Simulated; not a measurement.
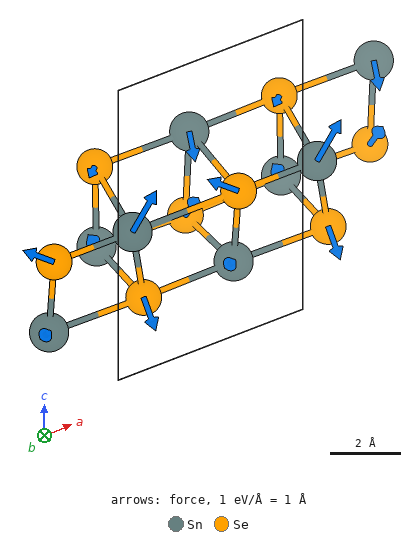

Starting geometry of solid SnSe (a generated structure, set up in P1) (coarse preliminary run) with the computed forces as blue arrows. Style: ball-and-stick. Shown: the cell of the calculation, along the b axis.

Method: DFT PBE, scalar-relativistic, plane waves, PAW.

Input
```yaml
crystal:
  lattice:
    - [-0.0307496095, -0.055739667, 6.1286966583]
    - [-5.5061100862, 5.4720470816, 3.0421689086]
    - [-5.5355088628, -5.5571855251, 3.1411101388]
  atoms:
    - { symbol: Sn, position: [0.3852284476, 0.5046865162, 0.7642100888] }
    - { symbol: Sn, position: [0.6255600713, 0.4914997367, 0.2572799644] }
    - { symbol: Sn, position: [0.0778208559, 0.2548426827, 0.4928270291] }
    - { symbol: Sn, position: [0.882914484, 0.7336815227, 0.4908872363] }
    - { symbol: Se, position: [0.6526677113, 0.2404997605, 0.4933667793] }
    - { symbol: Se, position: [0.3644851024, 0.7833939553, 0.4807556915] }
    - { symbol: Se, position: [0.8732561833, 0.5066224806, 0.7685804186] }
    - { symbol: Se, position: [0.1380671442, 0.4847733453, 0.2520927921] }
basis:
  ecutwfc: 420
kpoints:
  mp_grid: { grid: [4, 4, 4] }
hamiltonian:
  xc: pbe
scf:
  occupations: { method: gaussian, width: 0.1 }
  lower_state_search: "off"
output:
  forces: true
  stress: true
  eigenvalues: true
relax:
  adjacent_minimum: "off"
  f_tol: 0.025
  max_steps: 60
  cell: { stress_tol: 0.25 }
```

Launched with:
```bash
dft run input.yaml --threads 4 --pin off --max-ram 8192MiB --backend cpu --events-out ev --progress --plain --runs-dir out
```

> What follows when this structure is relaxed?

It isn't relaxed: the largest force vector, on Sn3, is 1.44 eV/Å. The final displacements have little in common with the starting forces (cosine between the two patterns 0.13). Sn3 moves most relative to the cell: 0.95 Å roughly along [0 −1 3]. Largest moves by element: Sn 0.95 Å, Se 0.90 Å. The drawn cell changes as follows: a 6.129 → 6.172 Å (+0.7 %), b 8.338 → 7.182 Å (−13.9 %), c 8.449 → 7.172 Å (−15.1 %), α 82.1° → 79.5°, β 67.6° → 64.2°, γ 68.8° → 64.3°; the volume changes by −30.7 %. Among the contacts that change: Sn1–Se6 3.106 → 2.780 Å, Sn1–Se7 3.011 → 3.288 Å, Sn1–Se7 (another image) 3.118 → 2.884 Å, Sn3–Se5 2.650 → 2.884 Å. Among the angles between lasting bonds that change: Sn1–Se6–Sn4 80.3° → 94.5°, Se5–Sn2–Se6 99.0° → 89.0°, Sn2–Se6–Sn4 85.2° → 94.5°. The space group stays P1 (No. 1). Over 11 accepted moves (13 points after the start) the energy falls by 0.846 eV per cell of the calculation. Largest force component: 1.1 eV/Å at the start, 0.0075 eV/Å at the end. The pressure goes from 0.02 to −0.02 GPa. The line search rejected the trial step at point 10 of the run, counted from 0. The SCF was repeated once at an unchanged geometry on a basis and grid sized afresh for the cell, which shifted the energy by 4.9 meV per cell of the calculation at most.

Run time: a run of the PBE cell relaxation behind this (8 atoms in its input) took 7.6 min of wall time on 4 threads of Intel Xeon Platinum 8259CL (Skylake/Cascade Lake), with a peak memory of 1.5 GiB. The host was shared, so the time is rough. The program was a development build.
